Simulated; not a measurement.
# Density-of-states calculation, with input and output: Al8GaSb10 (part 1 of 2)

- system: Al8GaSb10 (19 atoms in the cell)
- method: DFT PBE, scalar-relativistic, plane waves, PAW, no spin polarisation

The structure was built on a prototype by a generator; it need not be a known phase. It belongs to a series of runs on one base structure; here: 1 of 2 Ga atoms taken out at random, relaxed. Figures and captions count atoms from 1; the log counts them from 0 in places.

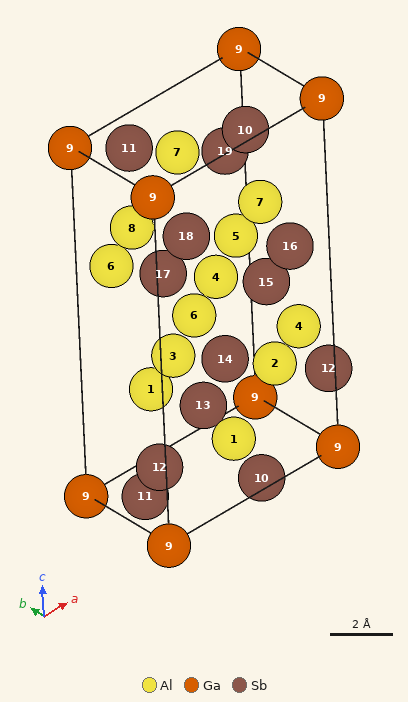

*The structure as given in the input (spheres-only view of the cell of the calculation, seen slightly off an axis; atoms are numbered from 1 in the order of the input). An atom can appear more than once, as a periodic image.*

### Key numbers

- outcome: converged
- space group (tolerance 0.01 Å): P1 (1)
- electrons treated: 187
- free energy: −72929.0297 eV
- Fermi energy: 6.084 eV
- gap on the k-point mesh: none (metallic)
- pressure: 0.04 GPa
- largest force (length of the vector): 0.115 eV/Å
- hardware: 4 threads of Intel Xeon (Granite Rapids), 192 GiB of memory available, shared host
- wall time: 53 s (CPU time 3.5 min)
- peak memory: 2.7 GiB

### Input
```yaml
crystal:
  lattice:
    - [4.375021, -0.005602, -6.109681]
    - [-4.360937, 0.090268, -6.100385]
    - [2.071732, 10.68433, -3.12406]
  atoms:
    - { symbol: Al, position: [0.4046341101, 0.0143024897, 0.186129075] }
    - { symbol: Al, position: [0.8903889333, 0.5100155195, 0.1937023654] }
    - { symbol: Al, position: [0.3066183825, 0.5070931707, 0.3823480809] }
    - { symbol: Al, position: [0.801364789, 0.9987178315, 0.3985632635] }
    - { symbol: Al, position: [0.6916230211, 0.4901823967, 0.6201765601] }
    - { symbol: Al, position: [0.2031917631, 0.999920191, 0.5993994085] }
    - { symbol: Al, position: [0.6030521971, 0.9775648514, 0.8149699246] }
    - { symbol: Al, position: [0.0987337049, 0.4979741142, 0.8106976526] }
    - { symbol: Ga, position: [0.9941987317, 0.9962066271, 0.9980983561] }
    - { symbol: Sb, position: [0.6268751548, 0.1702891525, 0.9883719251] }
    - { symbol: Sb, position: [0.1615165543, 0.6221521292, 0.0035301003] }
    - { symbol: Sb, position: [0.0244082254, 0.1329883529, 0.1951935949] }
    - { symbol: Sb, position: [0.5256375776, 0.6336733686, 0.1593107082] }
    - { symbol: Sb, position: [0.4286877253, 0.1284226682, 0.3925556035] }
    - { symbol: Sb, position: [0.9153406669, 0.6203769719, 0.4063707614] }
    - { symbol: Sb, position: [0.8242681012, 0.110518267, 0.6064016481] }
    - { symbol: Sb, position: [0.3239871555, 0.622217369, 0.5968463238] }
    - { symbol: Sb, position: [0.2355122621, 0.1215724926, 0.8001704623] }
    - { symbol: Sb, position: [0.6981656678, 0.5903776669, 0.8470416623] }
basis:
  ecutwfc: 420
kpoints:
  mp_grid: { grid: [5, 5, 3] }
hamiltonian:
  xc: pbe
scf:
  occupations: { method: gaussian, width: 0.1 }
  n_extra_bands: 9
output:
  forces: true
  stress: true
  eigenvalues: true
  populations: true
  dos:
    method: { smearing: { sigma: 0.1, scheme: gaussian } }
    projected: true
    de: 0.02
  write_density: true
  write_potential: true
  elf: true
  volumetric_format: npy
```

Launched with:
```bash
dft run input.yaml --threads 4 --pin off --max-ram 9216MiB --backend cpu --events-out ev --progress --plain --runs-dir out
```

### What the program printed
```
scf.n_extra_bands = 9 over 94 filled bands (N_el = 187.0): the run solves 103 bands
Engine: dft, x86_64-unknown-linux-gnu
Pseudopotentials: kind: paw
Pseudopotential: Al, paw, valence charge 3, recommended cutoff 420 eV (normal), Al.paw
Pseudopotential: Ga, paw, valence charge 13, recommended cutoff 420 eV (normal), Ga.paw
Pseudopotential: Sb, paw, valence charge 15, recommended cutoff 420 eV (normal), Sb.paw
Functional definition: PBE
  parameter kappa = 0.804
  parameter beta = 0.06672455060314922
  exchange = pbe_x(kappa = kappa, mu = beta*pi^2/3)
  correlation = pbe_c(beta = beta)
Crystal: 19 atoms, lattice volume = 569.886 Å³
Basis set: ecut = 420 eV, 11157 PW (Γ), exchange–correlation on 108×108×160 points (8 copies of the dense FFT grid, shifted against one another)
Bands: 103, of which v1, the nominal top of the filled ones, is band 94 counted from 1 (93 counted from 0)
Symmetry: 1 space group operations
Space group: P1 (ITA 1), of the structure as read, at distance tolerance 8.3e-5 Å
k-points: 38 of 75 (time reversal used)
Non-local potential: Al, projectors of the file, l = 0: 2, l = 1: 2, l = 2: 1
Non-local potential: Ga, projectors of the file, l = 0: 2, l = 1: 2, l = 2: 3, l = 3: 1
Non-local potential: Sb, projectors of the file, l = 0: 2, l = 1: 2, l = 2: 2, l = 3: 2
PAW form: soft (Blöchl's): semilocal exchange-correlation on the pseudo side does not see the compensation charge
PAW one-centre angular grid: Al, 110 points (default); XC on 64 Gauss nodes
PAW one-centre angular grid: Ga, 590 points (default); XC on 64 Gauss nodes
PAW one-centre angular grid: Sb, 590 points (default); XC on 64 Gauss nodes
Initial density: superposition of atomic densities (neutral atoms: chi_scale 0, normalization atom), corrected by the library's trained network
Initial wavefunctions: pseudopotential atomic-orbital guess
Functional: x = pbe(κ = 0.804, μ = 0.2195149727645171), c = pbe(β = 0.06672455060314922)
SCF iter   1: F=—  HF=-72929.070832 eV  |F-HF|=—  |Δ(HF+E_count)|=         —  Δρ=2.68e-3  dr2=1.76e-1  ethr=1.77e-3  ⟨swp⟩=6.7  Hψ=16274  notcnv=0
preconditioner: auto → LDOS  [metal: Δε(μ)=0.015 eV  Ē_g=7.424 eV  σ=0.100 eV  W_gap=0.08  n_scr=112 (ndim 8)  ℏωp=14.5 eV  f_vac=0.014  D(μ)=5.28/eV (n_scr^D=22)  β→1.0]
SCF iter   2: F=—  HF=-72929.033962 eV  |F-HF|=—  |Δ(HF+E_count)|=   3.69e-2  Δρ=1.19e-3  dr2=1.62e-2  ethr=9.39e-5  ⟨swp⟩=2.0  Hψ=7622  notcnv=0  defer=13
preconditioner: auto → Kerker (q_TF=auto, 2.266 Å⁻¹)  [metal: Δε(μ)=0.007 eV  Ē_g=7.406 eV  σ=0.100 eV  W_gap=0.04  n_scr=112 (ndim 8)  ℏωp=14.5 eV  f_vac=0.009  D(μ)=5.55/eV (n_scr^D=22)  β→0.5]
SCF iter   3: F=—  HF=-72929.030014 eV  |F-HF|=—  |Δ(HF+E_count)|=   3.95e-3  Δρ=4.44e-4  dr2=3.07e-3  ethr=8.69e-6  ⟨swp⟩=2.0  Hψ=6618  notcnv=0  defer=13
SCF iter   4: F=—  HF=-72929.029833 eV  |F-HF|=—  |Δ(HF+E_count)|=   1.81e-4  Δρ=2.54e-4  dr2=6.91e-4  ethr=1.64e-6  ⟨swp⟩=2.0  Hψ=5487  notcnv=0  defer=13
SCF iter   5: F=—  HF=-72929.029550 eV  |F-HF|=—  |Δ(HF+E_count)|=   2.83e-4  Δρ=1.04e-4  dr2=1.66e-4  ethr=3.69e-7  ⟨swp⟩=2.0  Hψ=5470  notcnv=0  defer=13
SCF iter   6: F=—  HF=-72929.029551 eV  |F-HF|=—  |Δ(HF+E_count)|=   1.18e-6  Δρ=4.55e-5  dr2=3.36e-5  ethr=8.86e-8  ⟨swp⟩=2.0  Hψ=5474  notcnv=0  defer=13
SCF iter   7: F=—  HF=-72929.029675 eV  |F-HF|=—  |Δ(HF+E_count)|=   1.24e-4  Δρ=1.63e-5  dr2=3.91e-6  ethr=1.80e-8  ⟨swp⟩=2.0  Hψ=5365  notcnv=0  defer=6
SCF iter   8: F=—  HF=-72929.029677 eV  |F-HF|=—  |Δ(HF+E_count)|=   1.82e-6  Δρ=6.44e-6  dr2=8.02e-7  ethr=2.09e-9  ⟨swp⟩=2.8  Hψ=7265  notcnv=0  defer=6
SCF iter   9: F=—  HF=-72929.029678 eV  |F-HF|=—  |Δ(HF+E_count)|=   3.70e-7  Δρ=2.33e-6  dr2=1.37e-7  ethr=4.29e-10  ⟨swp⟩=2.0  Hψ=5286  notcnv=0  defer=6
SCF iter  10: F=-72929.029678 eV  HF=-72929.029678 eV  |F-HF|=2.98e-9  |Δ(HF+E_count)|=   4.06e-8  Δρ=8.31e-7  dr2=1.52e-8  ethr=5.35e-11  ⟨swp⟩=15.7  Hψ=27066  notcnv=0
SCF 1 converged in 10 iterations: F = -72929.029678 eV  dr2 = 1.52e-8
  greatest PAW one-centre occupation: 0.996 electrons in one spin orbital (limit 2), on the Sb atom at site 9 (counted from 0), in its partial waves of l = 2
```

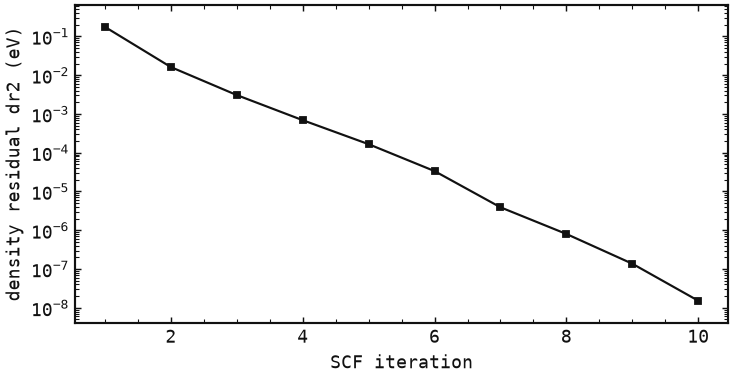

*Convergence of the self-consistent field: density residual dr2 against the SCF iteration.*

The residual falls at every step.

```
SCF converged after 10 iterations
Free energy (F): -72929.029678 eV
Harris-Foulkes:  -72929.029678 eV  (|F-HF|=2.98e-9)
Internal energy: -72929.002147 eV  (E = F + TS)
E sigma→0 (E₀):  -72929.015913 eV
Entropy (-TS):   -0.027530 eV (-1.449 meV/atom)
Fermi energy:    6.083525 eV
--- Per-component energies (eV) ---
  E_band       = -2160.542947
  E_kinetic    = 2355.866263
  E_local      = -22114.678304  (includes V_loc(G=0)·N_el)
  E_nonlocal   = 4139.648090
  E_hartree    = 10052.128107
  E_xc         = -1760.086990
  E_vxc        = -1237.566228  (∫ρ·V_xc dr)
  E_paw        = -51493.635444  (= ΣΔE_a)
  E_vpaw       = -5408.070267  (= ΣTr[D̂ρ^β])
  E_aug_tail   = -0.000145  (compensation charges beyond the density's cutoff)
  E_ewald      = -14108.243725
  E_smearing   = -0.027530  (= −TS)
  E_closure    = 0.000000  (closes the sum)
  Σ components = -72929.029678   (vs F -72929.029678, Δ=0.00e0)
--- Forces (eV/Å), atoms counted from 1 ---
  atom   1  Al     0.02558502    -0.03784544     0.03050904
  atom   2  Al    -0.06527419     0.02030163    -0.00661163
  atom   3  Al    -0.03411042     0.00341097     0.02855773
  atom   4  Al     0.02823730     0.02839946     0.05424686
  atom   5  Al    -0.00322576     0.02299519     0.05352410
  atom   6  Al    -0.00153920     0.00166325     0.04754440
  atom   7  Al     0.03737342     0.00490299     0.03416014
  atom   8  Al    -0.07247362     0.05123555     0.00127374
  atom   9  Ga     0.01550522     0.02083651     0.05035921
  atom  10  Sb    -0.01499474     0.03408083     0.00310715
  atom  11  Sb     0.02993488    -0.01870752     0.02618841
  atom  12  Sb     0.00700606    -0.01455459    -0.02203690
  atom  13  Sb     0.01634160     0.07306794    -0.04745695
  atom  14  Sb    -0.00044294     0.02096101    -0.04055180
  atom  15  Sb     0.00912994    -0.02930472    -0.04261947
  atom  16  Sb    -0.02865496    -0.03647275    -0.05799511
  atom  17  Sb     0.02243725    -0.04152099    -0.01800238
  atom  18  Sb     0.01382041    -0.01449000    -0.02284091
  atom  19  Sb     0.01534812    -0.08895203    -0.07134761
  max |Σ_I F_I| component: 8.02e-6 eV/Å
--- Stress (GPa, compression-positive) ---
        0.021555      -0.009027      -0.053358
       -0.009026       0.056906       0.056952
       -0.053358       0.056952       0.039457
  P = ⅓ Tr σ = 0.0393 GPa (0.393 kbar)
--- Band table (eV; the first three rows and the last of 38) ---
  k-point 0: bands = ["-22.4935", "-22.4851", "-22.4767", "-22.4250", "-22.4236", "-22.3222", "-22.3185", "-22.3106", "-22.2754", "-22.2718", "-22.1876", "-22.1869", "-22.1778", "-22.1761", "-22.1713", "-22.1641", "-22.1631", "-22.1618", "-22.1572", "-22.1572", "-22.1525", "-22.1483", "-22.1371", "-22.1200", "-22.1177", "-22.1170", "-22.1149", "-22.1144", "-22.1107", "-22.1090", "-22.1067", "-22.1052", "-22.1013", "-22.0972", "-22.0955", "-22.0953", "-22.0925", "-22.0920", "-22.0778", "-22.0676", "-22.0548", "-22.0537", "-22.0499", "-22.0474", "-22.0460", "-22.0450", "-22.0325", "-22.0325", "-22.0305", "-22.0297", "-8.3841", "-8.3773", "-8.3622", "-8.3347", "-8.3300", "-4.4977", "-3.6088", "-3.4917", "-3.1180", "-2.9544", "-2.9318", "-2.5217", "-2.4629", "-2.3861", "-2.3082", "0.4368", "0.8260", "0.9138", "0.9271", "1.0039", "1.1535", "1.6518", "2.4691", "2.9049", "3.0130", "3.1070", "3.1797", "3.5187", "3.8620", "3.9023", "4.0083", "4.0840", "4.2678", "4.3059", "4.3302", "4.3838", "4.9125", "5.3022", "5.6330", "5.6738", "5.7350", "5.8349", "6.6072", "6.6695", "6.8561", "7.5338", "7.7404", "7.7607", "7.8759", "8.6967", "8.8693", "8.9508", "9.3390"]
```
